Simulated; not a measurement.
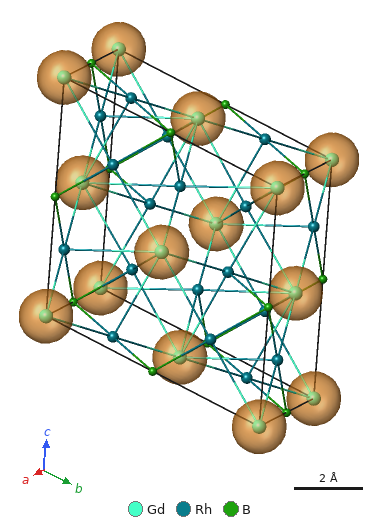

The picture shows: Gd$_{4}$B$_{3}$Rh$_{12}$ (cell with a defect). Isosurfaces of the magnetisation density (up minus down) at +0.4 (orange) and −0.4 e/Å³ (purple), seen slightly off an axis. Sticks mark near contacts.

Spin-polarised.

Theory: DFT PBE, scalar-relativistic, plane waves, PAW.

**Describe the spin distribution.**

The largest spin moments sit on Gd: +7.0 μB (×4) in one cell of 19 atoms: parallel moments (a ferromagnetic arrangement) in this solution. The cell of the calculation (19 atoms) carries 28.1 μB of net spin moment. Only one sign reaches the isovalue.

The PBE relaxation behind this (19 atoms in its input) took 7.2 min of wall time on 8 threads of AMD EPYC 7R43 (Zen 3), with a peak memory of 4 GiB. The host was shared, so the time is rough. The program was a development build.
